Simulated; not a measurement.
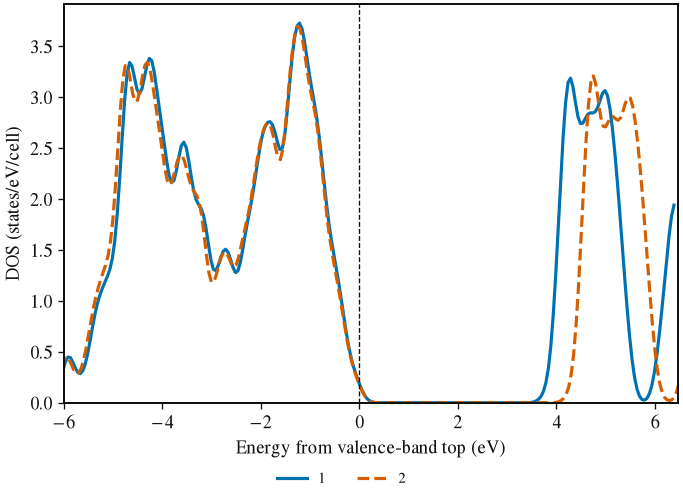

Total densities of states of HfO₂, space group R-3m, 3 atoms in the cell, fluorite type, epitaxial (111) strain +5.0%, by two methods on the same cell. The curves are built from the levels of the k mesh with Gaussians 0.3 eV wide, which also blur the band edges. Each is counted from its own valence-band top.

> Which curve is which? The methods: PBE, r2SCAN.

1 is PBE; 2 is r2SCAN. PBE gives a gap of 3.78 eV and r2SCAN gives a gap of 4.27 eV.

Settings. PBE: DFT, PBE, plane waves, PAW, no spin polarisation, 8×8×8 k mesh, 420 eV cutoff, Fermi-Dirac smearing of 0.02 eV. r2SCAN: DFT, r2SCAN, plane waves, PAW, no spin polarisation, 8×8×8 k mesh, 500 eV cutoff.

Spin-orbit coupling is left out, which matters for Hf.

Wall times with 3 atoms in the input: PBE single point, 3.4 s; r2SCAN single point, 8.9 s. They ran on 2 threads (processor not recorded). The times give a sense of scale, and aren't a controlled comparison. The program was a development build.
